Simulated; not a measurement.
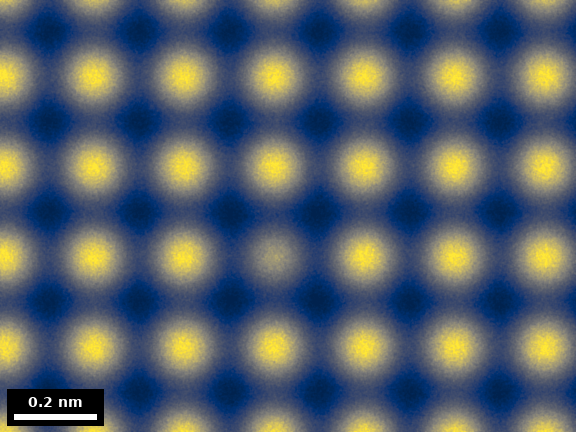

Z-contrast image of NbN (Fm-3m, No. 225) along [001]. The image is simulated as a sum over atoms of Z^1.7, blurred by a 1.30 Å probe (no channelling). Shot noise was added.

The sample is 3 repeats (13.2 Å) thick. One point defect was put into the perfect crystal, without relaxing the atoms around it. Brightness is counted from the darkest point of the image. Host structure: the geometry relaxed (final pressure about 9.3 GPa) with DFT, PAW plane waves, pbe+U, spin-orbit; the starting structure was generated, so it need not be a known form of this composition.

### Where is the defect (in Å from the left and the top edge), and what does its contrast suggest?

At about 7 Å from the left and 6 Å from the top. The column is dimmer, which points to a vacancy or a lighter atom. The column holds 6 atoms (Nb + N) through the sample, and one Nb atom is missing, so its peak drops to about 65 % of that of its equals.

Time and hardware: the run behind this (2 atoms in its input) took 11 s (wall time) on 2 threads of Arm Neoverse V1. Command: `dft run input.yaml --threads 2 --pin off --max-ram 3584MiB --backend cpu --events-out ev --progress --plain --runs-dir out`. The host was shared, so the time is rough. The program was a development build.
